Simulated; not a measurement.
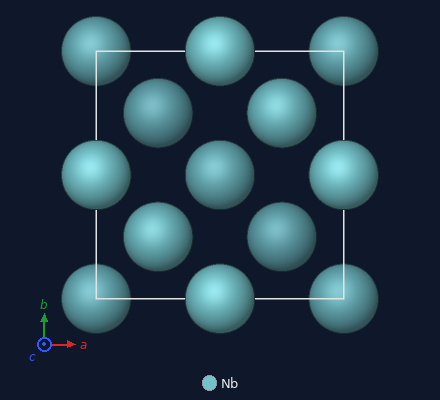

The structure, seen along [001]; the drawing may span several cells.

Given this structure, the input geometry of an electronic-structure calculation (not necessarily at equilibrium); the starting structure was generated, so it need not be a known form of this composition, written in its standard cell:

```cif
data_structure
_symmetry_space_group_name_H-M 'P 1'
_symmetry_Int_Tables_number 1
_cell_length_a 5.9160
_cell_length_b 5.9160
_cell_length_c 5.9160
_cell_angle_alpha 90.000
_cell_angle_beta 90.000
_cell_angle_gamma 90.000
_cell_volume 207.06
loop_
_atom_site_label
_atom_site_type_symbol
_atom_site_fract_x
_atom_site_fract_y
_atom_site_fract_z
_atom_site_occupancy
Nb1 Nb 0.75000 0.75000 0.75000 1
Nb2 Nb 0.00000 0.50000 0.00000 1
Nb3 Nb 0.75000 0.25000 0.25000 1
Nb4 Nb 0.00000 0.00000 0.50000 1
Nb5 Nb 0.25000 0.75000 0.25000 1
Nb6 Nb 0.50000 0.50000 0.50000 1
Nb7 Nb 0.25000 0.25000 0.75000 1
Nb8 Nb 0.50000 0.00000 0.00000 1
```

Q: Predict the [001] zone-axis pattern (100 kV, kinematic, B = 0.3 Å²).

A: The spots form a square net with both shortest vectors at d = 2.09 Å, 90.0° apart. They are 2 -2 0 and 2 2 0. The pattern has symmetry 4mm. The lattice centring (F) removes all reflections that break h + k = 2n, h + l = 2n; a glide plane extinguishes reflections such as 2 -4 0, 2 4 0, 4 -2 0; a screw axis and a glide plane both extinguish reflections such as 0 2 0, 2 0 0, 0 6 0.

Strongest reflections with d > 0.80 Å, one of each family (|F|² from tabulated Gaussian fits of the electron scattering factors, times a small damping for the curvature of the Ewald sphere):

```
  hkl  d (Å)  I (strongest = 100)
2 2 0  2.092                  100
4 0 0  1.479                   47
4 4 0  1.046                   18
6 2 0  0.935                   13
```

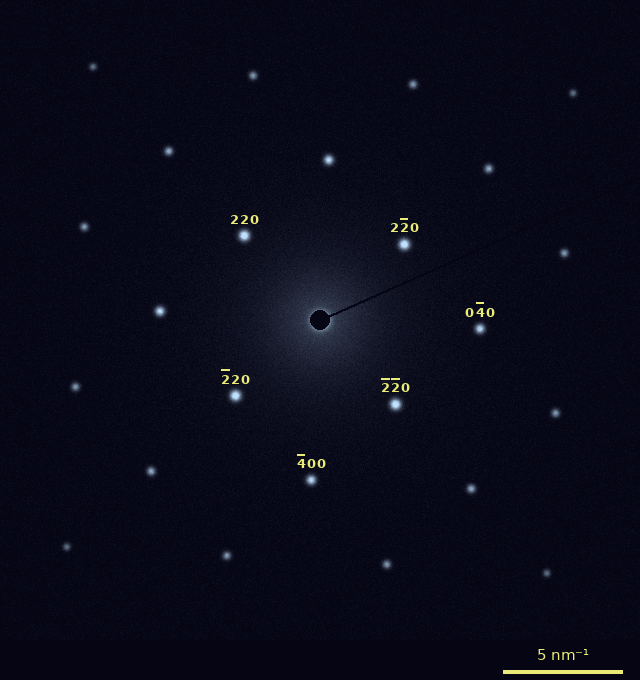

Calculated pattern, seen from the source side with [001] pointing towards the source.

The run behind this (2 atoms in its input) needed 7.8 s of wall time on one thread of Intel Xeon Platinum 8259CL (Skylake/Cascade Lake). The command was `dft run input.yaml --threads 1 --pin off --max-ram 3584MiB --backend cpu --events-out ev --progress --plain --runs-dir out`. The host was shared, so the time is rough. The program was a development build.
